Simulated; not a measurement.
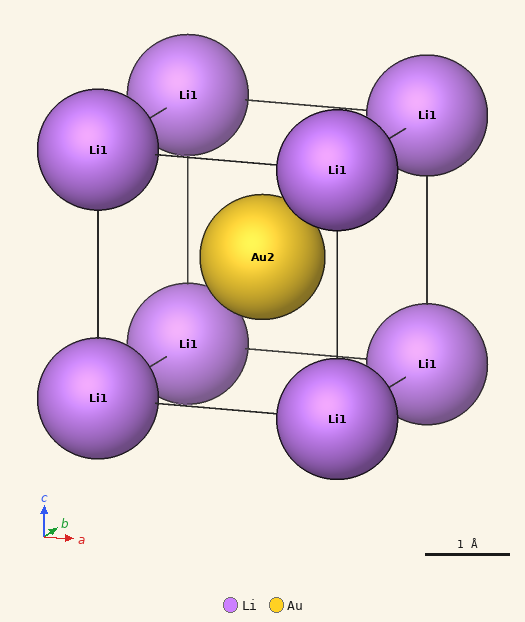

**Figure 1.** The structure as given in the input (spheres-only view of the cell of the calculation, seen slightly off an axis; atoms are numbered from 1 in the order of the input).

## What a change does: geometry relaxation on LiAu

System: LiAu (2 atoms in the cell).
Method of the first run: DFT, PBEsol, all-electron LAPW, scalar-relativistic, no spin polarisation.

Text and figures count atoms from 1; the logs count them from 0 in places.

### The input, the first run
```yaml
crystal:
  lattice:
    - [3.0639607855, 0.0, 0.0]
    - [0.0, 3.0639607855, 0.0]
    - [0.0, 0.0, 3.0639607855]
  atoms:
    - { symbol: Li, position: [0.0, 0.0, 0.0] }
    - { symbol: Au, position: [0.5, 0.5, 0.5] }
kpoints:
  mp_grid: { grid: [13, 13, 13] }
scf:
  occupations: { method: fermi_dirac, width: 0.05 }
hamiltonian:
  xc: pbesol
  pseudopotentials: { kind: all_electron, lapw: { basis_error: 0.0005 } }
output:
  forces: true
  stress: true
  eigenvalues: true
relax:
  f_tol: 0.005
  max_steps: 12
  cell: {}
```

Command:
```bash
dft run input.yaml --threads 1 --pin off --max-ram 2048MiB --backend cpu --events-out ev --progress --plain --runs-dir out
```

Hardware: 1 thread of Arm Neoverse V2, 24 GiB of memory available, shared host.

### Output, shortened to warnings, some set-up lines, iterations and results (the first run)
```
Basis set: ecut = 248.6244631960958 eV, 251 PW (Γ), exchange–correlation at level 2
Symmetry: 48 space group operations
k-points: 84 of 2197
Initial density: superposition of atomic densities (chi_scale 0.1, normalization cell, long waves kept (reshape's long-wave potential 0.00 eV rms))
[...]
SCF iter   1: F=—  HF=-517287.532125 eV  |F-HF|=—  |Δ(HF+E_count)|=         —  Δρ=3.48e-2  dr2=4.44e-1  ethr=9.65e-4  ⟨swp⟩=2.2  Hψ=14582  notcnv=0
SCF iter   2: F=—  HF=-517287.171656 eV  |F-HF|=—  |Δ(HF+E_count)|=   3.60e-1  Δρ=7.90e-3  dr2=7.70e-3  ethr=1.67e-5  ⟨swp⟩=2.0  Hψ=11891  notcnv=0
SCF iter   3: F=—  HF=-517286.679298 eV  |F-HF|=—  |Δ(HF+E_count)|=   4.92e-1  Δρ=1.12e-2  dr2=5.57e-2  ethr=1.67e-5  ⟨swp⟩=3.0  Hψ=7669  notcnv=0
SCF iter   4: F=—  HF=-517286.678808 eV  |F-HF|=—  |Δ(HF+E_count)|=         —  Δρ=7.02e-3  dr2=2.65e-2  ethr=1.67e-5  ⟨swp⟩=2.1  Hψ=6914  notcnv=0
SCF iter   5: F=—  HF=-517286.676467 eV  |F-HF|=—  |Δ(HF+E_count)|=   2.34e-3  Δρ=2.86e-3  dr2=4.65e-3  ethr=1.67e-5  ⟨swp⟩=2.0  Hψ=6541  notcnv=0
[... 5 lines ...]
relax step   1: F+E_penalty+E_count = -517286.67605448 eV  Δ(F+E_penalty+E_count) = +0.000e0 eV  max|allowed force component| = 6.163e-32 eV/Å  Δτ_max = 0.0000 Å  P = -0.034 …
SCF iter   1: F=—  HF=-517286.676054 eV  |F-HF|=—  |Δ(HF+E_count)|=         —  Δρ=8.23e-6  dr2=2.04e-8  ethr=3.59e-11  ⟨swp⟩=7.0  Hψ=14637  notcnv=0
SCF iter   2: F=-517286.676054 eV  HF=-517286.676054 eV  |F-HF|=4.60e-9  |Δ(HF+E_count)|=   1.61e-7  Δρ=6.25e-6  dr2=1.44e-8  ethr=3.59e-11  ⟨swp⟩=3.0  Hψ=6916  notcnv=0
SCF 2 converged in 2 iterations: F = -517286.676054 eV  dr2 = 1.44e-8
relax step   2: F+E_penalty+E_count = -517286.67605449 eV  Δ(F+E_penalty+E_count) = -3.725e-9 eV  max|allowed force component| = 3.931e-31 eV/Å  Δτ_max = 0.0000 Å  P = -0.034 …
basis re-selected at this cell: Δ(F+E_penalty+E_count) = -3.725e-9 eV, ΔP = -0.000 GPa vs the last step (what re-selecting the basis moved, after the strain that the cell walked since its last selection, with what the two solves' SCF thresholds leave and, on support functions, any second-order …
SCF converged after 2 iterations
Free energy (F): -517286.676054 eV
Harris-Foulkes:  -517286.676054 eV  (|F-HF|=4.60e-9)
Internal energy: -517286.672113 eV  (E = F + TS)
E sigma→0 (E₀):  -517286.674084 eV
Entropy (-TS):   -0.003942 eV (-1.971 meV/atom)
Fermi energy:    15.782358 eV
--- Per-component energies (eV) ---
  E_band       = -4291.134872
  E_kinetic    = 589505.693376
  E_xc         = -9821.005029
  E_electrostatic = -1096971.360459  (all electrons and nuclei)
  E_smearing   = -0.003942  (= −TS)
  E_closure    = -0.000000  (closes the sum)
  E_atoms      = -517279.787854  (free atoms, spherical and without spin; not in F)
  Σ components = -517286.676054   (vs F -517286.676054, Δ=0.00e0)
  Basis errors (estimates in eV, not in F): energy 8.8e-5 per atom: plane waves 6.6e-5 (3.5e-5 summed), levels above the bands 1.8e-78, relativity 1.9e-9, radial functions 2.2e-5, core shells 4.7e-9; eigenvalues (radial functions only) 9.5e-7; not estimated: angular momenta, meshes, grids; target …
--- Forces (eV/Å), atoms counted from 1 ---
  atom   1  Li     0.00000000     0.00000000     0.00000000
  atom   2  Au     0.00000000     0.00000000    -0.00000000
  max |Σ_I F_I| component: 7.91e-31 eV/Å
--- Stress (GPa, compression-positive) ---
       -0.034473       0.000000      -0.000000
        0.000000      -0.034473       0.000000
       -0.000000       0.000000      -0.034473
  P = ⅓ Tr σ = -0.0345 GPa (-0.345 kbar)
--- Relaxed structure (1 steps of the walk, 1 accepted, 1 SCFs on fresh bases) ---
  F+E_penalty+E_count = -517286.67605449 eV   max|allowed force component| = 3.931e-31 eV/Å   (the final SCF, on the basis selected at the relaxed cell)
  cell:  # Å, volume = 28.7640 Å³
    - [3.0639607855, 0.0, 0.0]
    - [0.0, 3.0639607855, 0.0]
    - [0.0, 0.0, 3.0639607855]
  atoms:
    - { symbol: Li, position: [0.0, 0.0, 0.0] }
    - { symbol: Au, position: [0.5, 0.5, 0.5] }
```

The input of the second run differs as follows (lines with − go, lines with + come):
```diff
+  hubbard: { sites: [{ species: Au, l: d, u_eff: 6.0 }], double_counting: fll }
```

How does the second run compare with the first run?

The total energies belong to different models, so their difference says nothing on which is more stable or more accurate. The volume per atom goes from 14.38 to 14.85 Å³. The SCF takes 23 iterations over all geometry steps against 11. On the same kind of shared host the second run took about 2.5 times as long.

### Output, shortened to warnings, some set-up lines, iterations and results (the second run)
```
Basis set: ecut = 248.6244631960958 eV, 251 PW (Γ), exchange–correlation at level 2
Symmetry: 48 space group operations
k-points: 84 of 2197
Initial density: superposition of atomic densities (chi_scale 0.1, normalization cell, long waves kept (reshape's long-wave potential 0.00 eV rms))
[...]
SCF iter   1: F=—  HF=-517286.679711 eV  |F-HF|=—  |Δ(HF+E_count)|=         —  Δρ=2.03e-2  dr2=1.37e-1  ethr=2.98e-4  ⟨swp⟩=3.0  Hψ=14834  notcnv=0
SCF iter   2: F=—  HF=-517286.701556 eV  |F-HF|=—  |Δ(HF+E_count)|=   2.18e-2  Δρ=3.82e-3  dr2=2.12e-3  ethr=4.60e-6  ⟨swp⟩=2.0  Hψ=12511  notcnv=0
SCF iter   3: F=—  HF=-517286.269055 eV  |F-HF|=—  |Δ(HF+E_count)|=   4.33e-1  Δρ=6.12e-3  dr2=1.45e-2  ethr=4.60e-6  ⟨swp⟩=3.0  Hψ=7692  notcnv=0
SCF iter   4: F=—  HF=-517286.268563 eV  |F-HF|=—  |Δ(HF+E_count)|=         —  Δρ=3.81e-3  dr2=7.15e-3  ethr=4.60e-6  ⟨swp⟩=2.2  Hψ=6748  notcnv=0
SCF iter   5: F=—  HF=-517286.268300 eV  |F-HF|=—  |Δ(HF+E_count)|=   2.62e-4  Δρ=1.61e-3  dr2=1.52e-3  ethr=4.60e-6  ⟨swp⟩=2.1  Hψ=6410  notcnv=0
[... 21 lines ...]
relax step   3: F+E_penalty+E_count = -517286.27416082 eV  Δ(F+E_penalty+E_count) = -2.521e-4 eV  max|allowed force component| = 9.347e-32 eV/Å  Δτ_max = 0.0000 Å  P = -0.026 …
SCF iter   1: F=—  HF=-517286.274161 eV  |F-HF|=—  |Δ(HF+E_count)|=         —  Δρ=8.05e-6  dr2=3.27e-8  ethr=1.93e-10  ⟨swp⟩=6.2  Hψ=15393  notcnv=0
SCF iter   2: F=-517286.274161 eV  HF=-517286.274161 eV  |F-HF|=4.42e-9  |Δ(HF+E_count)|=   3.49e-8  Δρ=6.72e-6  dr2=2.53e-8  ethr=7.12e-11  ⟨swp⟩=2.0  Hψ=6727  notcnv=0
SCF 4 converged in 2 iterations: F = -517286.274161 eV  dr2 = 2.53e-8
relax step   4: F+E_penalty+E_count = -517286.27416096 eV  Δ(F+E_penalty+E_count) = -1.321e-7 eV  max|allowed force component| = 4.057e-32 eV/Å  Δτ_max = 0.0000 Å  P = -0.026 …
basis re-selected at this cell: Δ(F+E_penalty+E_count) = -1.321e-7 eV, ΔP = -0.000 GPa vs the last step (what re-selecting the basis moved, after the strain that the cell walked since its last selection, with what the two solves' SCF thresholds leave and, on support functions, any second-order …
SCF converged after 2 iterations
Free energy (F): -517286.274161 eV
Harris-Foulkes:  -517286.274161 eV  (|F-HF|=4.42e-9)
Internal energy: -517286.270867 eV  (E = F + TS)
E sigma→0 (E₀):  -517286.272514 eV
Entropy (-TS):   -0.003294 eV (-1.647 meV/atom)
Fermi energy:    14.993692 eV
--- Per-component energies (eV) ---
  E_band       = -4324.009857
  E_kinetic    = 589507.817604
  E_xc         = -9821.639411
  E_hubbard    = 0.308305  (on-site DFT+U / exact-exchange correction)
  E_vhub       = -29.071279  (the Hubbard potential's part of the band-sum identity)
  E_electrostatic = -1096972.757365  (all electrons and nuclei)
  E_smearing   = -0.003294  (= −TS)
  E_closure    = -0.000000  (closes the sum)
  E_atoms      = -517279.787854  (free atoms, spherical and without spin; not in F)
  Σ components = -517286.274161   (vs F -517286.274161, Δ=0.00e0)
  Basis errors (estimates in eV, not in F): energy 8.4e-5 per atom: plane waves 6.5e-5 (3.4e-5 summed), levels above the bands 1.6e-78, relativity 2.2e-9, radial functions 1.8e-5, core shells 3.2e-9; eigenvalues (radial functions only) 1.2e-6; not estimated: angular momenta, meshes, grids; target …
--- Forces (eV/Å), atoms counted from 1 ---
  atom   1  Li     0.00000000     0.00000000    -0.00000000
  atom   2  Au     0.00000000    -0.00000000     0.00000000
  max |Σ_I F_I| component: 1.16e-31 eV/Å
--- Stress (GPa, compression-positive) ---
       -0.026262       0.000000       0.000000
        0.000000      -0.026262       0.000000
        0.000000       0.000000      -0.026262
  P = ⅓ Tr σ = -0.0263 GPa (-0.263 kbar)
Occupation matrices written to [file]
--- Relaxed structure (3 steps of the walk, 3 accepted, 1 SCFs on fresh bases) ---
  F+E_penalty+E_count = -517286.27416096 eV   max|allowed force component| = 4.057e-32 eV/Å   (the final SCF, on the basis selected at the relaxed cell)
  cell:  # Å, volume = 29.7004 Å³
    - [3.0968543869162657, -7.703719777548943e-34, 2.5679065925163143e-34]
    - [-8.9876730738071e-34, 3.0968543869162657, -1.925929944387236e-34]
[...]
```

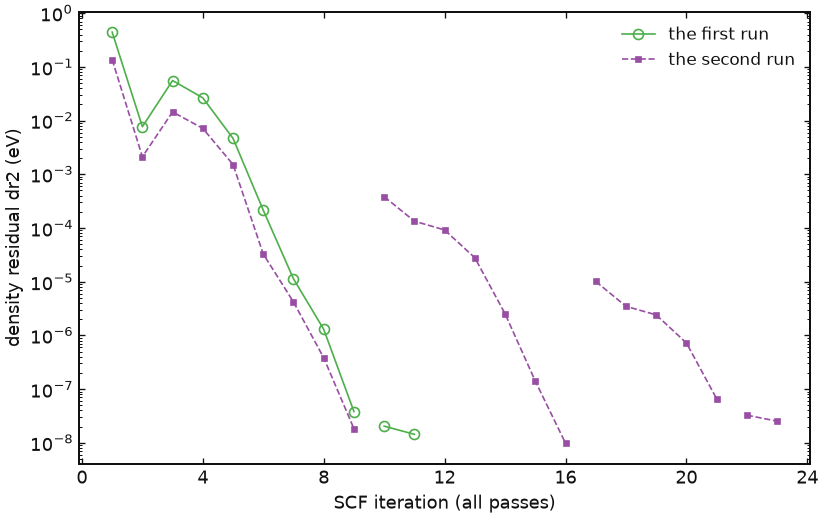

**Figure 2.** Convergence of the two runs: density residual dr2 against the SCF iteration. A break in a curve parts two SCF passes. The first run takes 11 iterations in all, and the second run takes 23.

### The two runs side by side

```csv
quantity,the first run,the second run
outcome,converged,converged
free energy per atom (eV),−258643.3380,−258643.1371
"energy per atom, smearing taken to zero (eV)",−258643.3370,−258643.1363
pressure (GPa),−0.03,−0.03
volume per atom (Å³),14.38,14.85
largest force (eV/Å),0.000,0.000
SCF iterations,11,23
irreducible k-points,84,84
wall time (shared host),20 s,51 s
```

For both runs: Spin–orbit coupling is left out, which matters for Au.
